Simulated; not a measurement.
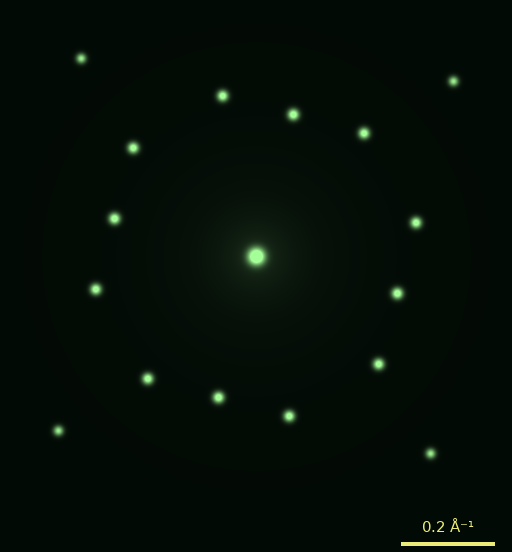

Computed electron diffraction pattern, 100 kV, single scattering only, B = 0.5 Å².

Question: Read the repeat vectors of the pattern off the scale bar.

Answer: The spots form a square net with both shortest vectors at d = 6.35 Å, 90.0° apart.

Question: What is the point symmetry of the pattern, intensities included?

Answer: 4mm. A zero-layer kinematic pattern is always centrosymmetric (Friedel's law). A fourfold pattern needs a tetragonal or cubic crystal seen along a 4 or -4 axis.

Question: What was simulated?

Answer: This cannot be fixed from one zone alone; the pattern is [001] of Bi, space group Pm-3n (No. 223), a = 6.35 Å. The net vectors are 1 0 0 (itself extinct) and 0 1 0 (itself extinct). Structure: coordinates from a relaxation with DFT r2SCAN, scalar-relativistic, plane waves, PAW; the starting structure was generated, so it need not be a known form of this composition.

Run time: the r2SCAN cell relaxation behind this (8 atoms in its input) took 4.1 min of wall time on one thread (processor not recorded). The program was a development build.
